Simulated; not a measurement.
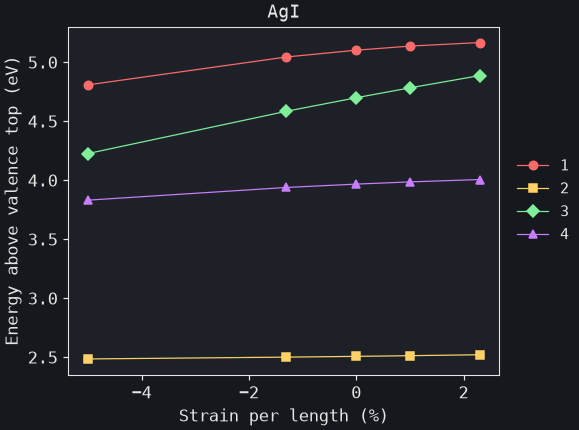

Lowest conduction level at each named k point, counted from the valence-band top at Γ. The names follow the standardised cell of this lattice; in reduced coordinates of the cell that was run, L is (0, 0, 0.5), X is (−0.5, −0.5, 0) and U is (−0.375, −0.375, 0.25). The curves are numbered.

System: zincblende AgI, space group F-43m (No. 216), 2 atoms in the primitive cell, relaxed with r2SCAN; unstrained, cubic a = 6.577 Å. All lengths are scaled by the strain listed; symmetry fixes the atoms. Points keep the names and reduced coordinates of the unstrained primitive cell. HSE06, built-in PAW set, no spin polarisation, no spin-orbit coupling, 4×4×4 k mesh, 420 eV cutoff, fixed occupations.

### Which curve belongs to which k point: L, U, X and Γ?

1 is U; 2 is Γ; 3 is X; 4 is L. Γ rises by 0.04 eV, L rises by 0.17 eV, X rises by 0.66 eV and U rises by 0.36 eV.

### Which of these conduction levels is lowest, and does that change?

The lowest is the one at Γ, over the whole range, so among these points the gap stays direct.

Spin-orbit coupling is left out, which matters for I. The PAW data sets were made with another functional. The k mesh is thin for exact exchange. The k mesh is coarse, so the values aren't converged, least of all with exact exchange.

Timing: 5 timed runs behind this (HSE06 single point; inputs of 2 atoms) needed 16 s to 3 min of wall time each (median 20 s), on 2 to 4 threads (processor not recorded). The program was a development build.
